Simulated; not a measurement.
## Two runs on ZrS₂

System: ZrS₂ (Immm, 3 atoms in the cell).
Method of run A: DFT, r2SCAN, plane waves, PAW, no spin polarisation.

The structure was built on a prototype by a generator. The geometry comes from this level: r2SCAN (a point of a series of strains). Text and figures count atoms from 1; the logs count them from 0 in places.

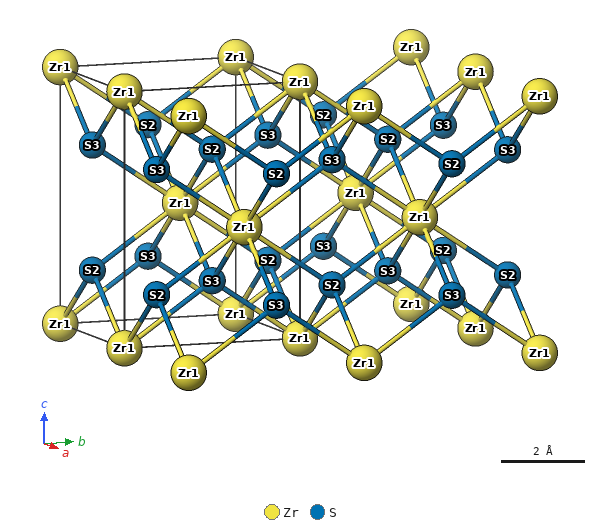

Figure 1. The structure as given in the input (ball-and-stick view of the cell 2 times as large as that of the calculation, set on its symmetry axes, repeated 2 × 2 × 1, seen slightly off an axis; atoms are numbered from 1 in the order of the input). Near neighbours in the crystal (not all of them lie inside the picture): Zr has 8 S at 2.69 to 2.73 Å; S has 4 Zr at 2.69 to 2.73 Å.

**Input, run A**
```yaml
crystal:
  lattice:
    - [-0.0782091096, 3.128364386, 3.128364386]
    - [3.128364386, -0.0782091096, 3.128364386]
    - [3.0501552763, 3.0501552763, 0.0]
  atoms:
    - { symbol: Zr, position: [0.0, 0.0, 0.0] }
    - { symbol: S, position: [0.2562520438, 0.2562520438, 0.2437479562] }
    - { symbol: S, position: [0.7437479562, 0.7437479562, 0.7562520438] }
kpoints:
  mp_grid: { grid: [8, 8, 8] }
  band_path:
    path:
      - [0.0, 0.0, 0.0]
      - [0.5, 0.0, 0.5]
      - [0.625, 0.25, 0.625]
      - [0.375, 0.375, 0.75]
      - [0.5, 0.5, 0.5]
      - [0.5, 0.25, 0.75]
      - [0.525, 0.05, 0.525]
      - [0.458333, -0.479167, -0.020833]
    npoints: 1
hamiltonian:
  xc: r2scan
scf:
  occupations: { method: fermi_dirac, width: 0.02 }
  n_extra_bands: 4
output:
  forces: true
  stress: true
  eigenvalues: true
```

Command:
```bash
dft run input.yaml --threads 2 --pin off --max-ram 2211MiB --backend cpu --events-out ev --progress --plain --runs-dir out
```

Hardware: 2 threads of Intel Xeon (Emerald Rapids), 10 GiB of memory available, shared host.

**Output, shortened to warnings, some set-up lines, iterations and results (run A)**
```
Basis set: ecut = 500 eV, 1517 PW (Γ), exchange–correlation on 144×144×128 points (64 copies of the dense FFT grid, shifted against one another)
Symmetry: 8 space group operations
k-points: 95 of 512
Initial density: superposition of atomic densities (neutral atoms: chi_scale 0, normalization atom), corrected by the library's trained network
[...]
SCF iter   1: F=—  HF=-6011.137938 eV  |F-HF|=—  |Δ(HF+E_count)|=         —  Δρ=1.09e-2  dr2=1.47e-1  dr2_τ=2.92e-2  ethr=1.77e-3  ⟨swp⟩=6.1  Hψ=8952  notcnv=0
SCF iter   2: F=—  HF=-6011.180368 eV  |F-HF|=—  |Δ(HF+E_count)|=   4.24e-2  Δρ=7.40e-3  dr2=5.82e-2  dr2_τ=1.18e-2  ethr=6.12e-4  ⟨swp⟩=3.9  Hψ=4028  notcnv=0
SCF iter   3: F=—  HF=-6011.167611 eV  |F-HF|=—  |Δ(HF+E_count)|=   1.28e-2  Δρ=2.46e-3  dr2=2.64e-3  dr2_τ=1.48e-4  ethr=2.42e-4  ⟨swp⟩=2.1  Hψ=2473  notcnv=0
SCF iter   4: F=—  HF=-6011.168518 eV  |F-HF|=—  |Δ(HF+E_count)|=   9.07e-4  Δρ=5.54e-4  dr2=1.76e-4  dr2_τ=1.82e-5  ethr=1.10e-5  ⟨swp⟩=2.1  Hψ=2434  notcnv=0
SCF iter   5: F=—  HF=-6011.168535 eV  |F-HF|=—  |Δ(HF+E_count)|=   1.63e-5  Δρ=1.12e-4  dr2=1.02e-5  dr2_τ=3.16e-7  ethr=7.33e-7  ⟨swp⟩=2.3  Hψ=2133  notcnv=0
SCF iter   6: F=—  HF=-6011.168535 eV  |F-HF|=—  |Δ(HF+E_count)|=   6.43e-7  Δρ=1.80e-5  dr2=1.56e-7  dr2_τ=1.31e-8  ethr=4.26e-8  ⟨swp⟩=2.1  Hψ=2185  notcnv=0
SCF iter   7: F=-6011.168535 eV  HF=-6011.168535 eV  |F-HF|=6.76e-9  |Δ(HF+E_count)|=   8.05e-8  Δρ=5.79e-6  dr2=1.10e-8  dr2_τ=2.97e-9  ethr=4.17e-10  ⟨swp⟩=5.9  Hψ=6855  …
SCF 1 converged in 7 iterations: F = -6011.168535 eV  dr2 = 1.10e-8
NSCF: frozen V_eff on 8 k-points
SCF converged after 7 iterations
Free energy (F): -6011.168535 eV
Harris-Foulkes:  -6011.168535 eV  (|F-HF|=6.76e-9)
Internal energy: -6011.168482 eV  (E = F + TS)
E sigma→0 (E₀):  -6011.168508 eV
Entropy (-TS):   -0.000054 eV (-0.018 meV/atom)
Fermi energy:    10.028531 eV
--- Per-component energies (eV) ---
  E_band       = -140.722936
  E_kinetic    = 545.752000
  E_local      = -979.005006  (includes V_loc(G=0)·N_el)
  E_nonlocal   = 133.884922
  E_hartree    = 314.420318
  E_xc         = -340.717058
  E_vxc        = -401.558338  (∫ρ·V_xc dr)
  E_paw        = -4188.892774  (= ΣΔE_a)
  E_vpaw       = -89.609967  (= ΣTr[D̂ρ^β])
  E_aug_tail   = 0.000011  (compensation charges beyond the density's cutoff)
  E_vtau       = 20.971307  (kinetic-family band-sum trace: ∫τ·v_τ [+ j·A + Jᵃ·Aᵃ] dr)
  E_ewald      = -1496.226618
  E_core_change = -0.384275  (= ΣΔE_core)
  E_smearing   = -0.000054  (= −TS)
  E_closure    = 0.000000  (closes the sum)
  Σ components = -6011.168535   (vs F -6011.168535, Δ=0.00e0)
--- Forces (eV/Å), atoms counted from 1 ---
  atom   1  Zr     0.00000000     0.00000000    -0.00000000
  atom   2  S      0.00000000     0.00000000     0.00137393
  atom   3  S     -0.00000000    -0.00000000    -0.00137393
  max |Σ_I F_I| component: 1.56e-17 eV/Å
--- Stress (GPa, compression-positive) ---
       -0.163434       0.019155       0.000000
        0.019155      -0.163434       0.000000
        0.000000       0.000000       0.149985
  P = ⅓ Tr σ = -0.0590 GPa (-0.590 kbar)
```

The input of run B differs as follows (lines with − go, lines with + come):
```diff
-  xc: r2scan
+  xc: pbe
```

How does run B compare with run A?

The total energies belong to different methods, so their difference says nothing on which is more stable or more accurate. The gap of 0.12 eV on the mesh closes. The pressure goes from −0.06 to 0.25 GPa. The largest force goes from 0.001 to 0.022 eV/Å. The functional changes from r2SCAN to PBE. The SCF takes 6 iterations against 7. The default cutoff goes from 500 to 420 eV with the change. The plane waves at Γ go from 1517 to 1219.

**Output, shortened to warnings, some set-up lines, iterations and results (run B)**
```
Basis set: ecut = 420 eV, 1219 PW (Γ), exchange–correlation on 60×60×60 points (8 copies of the dense FFT grid, shifted against one another)
Symmetry: 8 space group operations
k-points: 95 of 512
Initial density: superposition of atomic densities (neutral atoms: chi_scale 0, normalization atom), corrected by the library's trained network
[...]
SCF iter   1: F=—  HF=-5991.811329 eV  |F-HF|=—  |Δ(HF+E_count)|=         —  Δρ=4.16e-3  dr2=1.64e-2  ethr=1.77e-3  ⟨swp⟩=6.2  Hψ=8636  notcnv=0
SCF iter   2: F=—  HF=-5991.811954 eV  |F-HF|=—  |Δ(HF+E_count)|=   6.25e-4  Δρ=3.58e-3  dr2=1.48e-2  ethr=6.84e-5  ⟨swp⟩=3.1  Hψ=3542  notcnv=0
SCF iter   3: F=—  HF=-5991.809184 eV  |F-HF|=—  |Δ(HF+E_count)|=   2.77e-3  Δρ=1.21e-3  dr2=6.08e-4  ethr=6.18e-5  ⟨swp⟩=2.0  Hψ=2422  notcnv=0
SCF iter   4: F=—  HF=-5991.809911 eV  |F-HF|=—  |Δ(HF+E_count)|=   7.27e-4  Δρ=2.24e-4  dr2=1.61e-5  ethr=2.53e-6  ⟨swp⟩=2.0  Hψ=2438  notcnv=0
SCF iter   5: F=—  HF=-5991.809978 eV  |F-HF|=—  |Δ(HF+E_count)|=   6.68e-5  Δρ=7.59e-5  dr2=1.56e-6  ethr=6.71e-8  ⟨swp⟩=2.0  Hψ=2289  notcnv=0
SCF iter   6: F=-5991.809985 eV  HF=-5991.809985 eV  |F-HF|=3.66e-8  |Δ(HF+E_count)|=   6.99e-6  Δρ=1.52e-5  dr2=8.92e-8  ethr=4.17e-10  ⟨swp⟩=4.1  Hψ=7527  notcnv=0
SCF 1 converged in 6 iterations: F = -5991.809985 eV  dr2 = 8.92e-8
NSCF: frozen V_eff on 8 k-points
SCF converged after 6 iterations
Free energy (F): -5991.809985 eV
Harris-Foulkes:  -5991.809985 eV  (|F-HF|=3.66e-8)
Internal energy: -5991.809534 eV  (E = F + TS)
E sigma→0 (E₀):  -5991.809759 eV
Entropy (-TS):   -0.000450 eV (-0.150 meV/atom)
Fermi energy:    10.003055 eV
--- Per-component energies (eV) ---
  E_band       = -124.620682
  E_kinetic    = 546.672158
  E_local      = -982.841627  (includes V_loc(G=0)·N_el)
  E_nonlocal   = 134.941182
  E_hartree    = 316.598914
  E_xc         = -357.216677
  E_vxc        = -367.522478  (∫ρ·V_xc dr)
  E_paw        = -4153.736892  (= ΣΔE_a)
  E_vpaw       = -89.061512  (= ΣTr[D̂ρ^β])
  E_aug_tail   = 0.000026  (compensation charges beyond the density's cutoff)
  E_ewald      = -1496.226618
  E_smearing   = -0.000450  (= −TS)
  E_closure    = 0.000000  (closes the sum)
  Σ components = -5991.809985   (vs F -5991.809985, Δ=0.00e0)
--- Forces (eV/Å), atoms counted from 1 ---
  atom   1  Zr     0.00000000     0.00000000     0.00000000
  atom   2  S      0.00000000     0.00000000     0.02249640
  atom   3  S     -0.00000000    -0.00000000    -0.02249640
  max |Σ_I F_I| component: 5.20e-18 eV/Å
--- Stress (GPa, compression-positive) ---
        0.158310      -0.024897       0.000000
       -0.024897       0.158310       0.000000
        0.000000       0.000000       0.443716
  P = ⅓ Tr σ = 0.2534 GPa (2.534 kbar)
```

**The two runs side by side**

```tsv
quantity	run A	run B
outcome	converged	converged
free energy per atom (eV)	−2003.7228	−1997.2700
gap on the mesh (eV)	0.12	0.00
pressure (GPa)	−0.06	0.25
largest force (eV/Å)	0.001	0.022
SCF iterations	7	6
irreducible k-points	95	95
plane waves at Γ	1517	1219
wall time (shared host)	4.2 s	1.7 s
```
